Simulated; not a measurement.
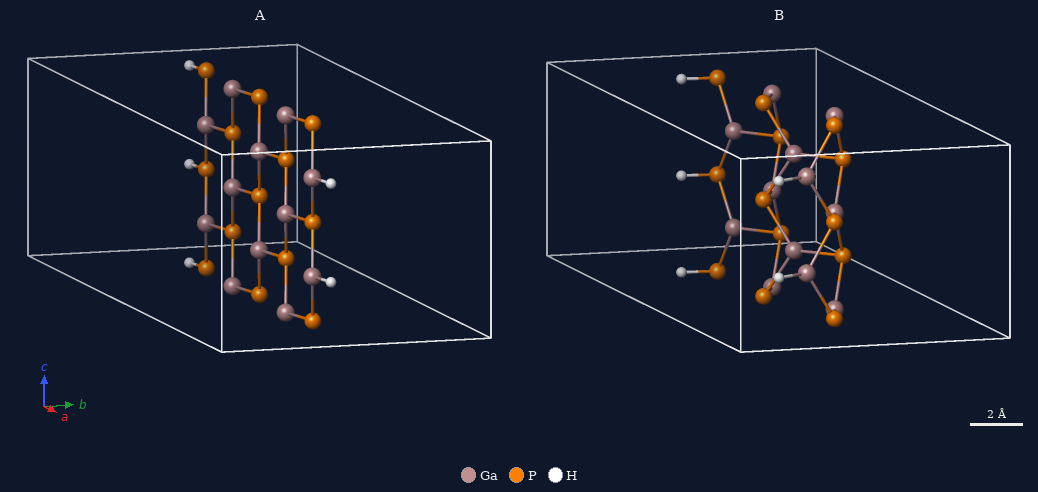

Two geometries of a wire of composition Ga5P5H2, drawn at one scale. One is the start of a relaxation, the other its converged end. A ball-and-stick model of the 2 repeat of the cell, with the vacuum cut short, seen slightly off an axis.

Level of theory: DFT PBE, scalar-relativistic, plane waves, PAW. Settings: plane-wave cutoff 420 eV; k-point mesh 1 × 1 × 14; occupations gaussian; smearing width 0.05 eV; collinear spin; cell relaxed at fixed a, b, alpha, beta, gamma; force threshold 0.02 eV/Å; at most 45 steps.

Q: Which geometry has the lower energy?

A: Structure B is the relaxed one. Case: zigzag ribbon, 5 formula units a period, edges capped with H, edge spins parallel. The largest move relative to the centre of the atoms is that of an H atom, 3.06 Å. Largest moves by element: H 3.06 Å, P 1.72 Å, Ga 1.42 Å. Along the periodic axis the drawn cell goes c 7.795 → 7.637 Å (−2.0 %). Among the contacts that change: Ga–P 2.282 → 2.322 Å, Ga–P 2.282 → 2.298 Å, Ga–H 1.570 → 1.561 Å, H–P 1.420 → 1.429 Å. Among the angles between lasting bonds that change: Ga–P–Ga 117.2° → 100.1°, Ga–P–H 117.2° → 100.2°, Ga–P–Ga 117.2° → 100.8°. Over 25 accepted moves (27 points after the start) the energy falls by 0.690 eV per cell of the calculation. The largest force component goes from 0.46 to 0.017 eV/Å. The line search rejected the trial step at point 18 of the run, counted from 0. The SCF was repeated once at an unchanged geometry on a basis and grid sized afresh for the cell, which shifted the energy by 1.4 meV per cell of the calculation at most. The program noted that the starting moments weren't kept. The run took 24 min on 4 threads of Arm Neoverse V2, with other jobs on the host, peak memory 2.2 GiB.
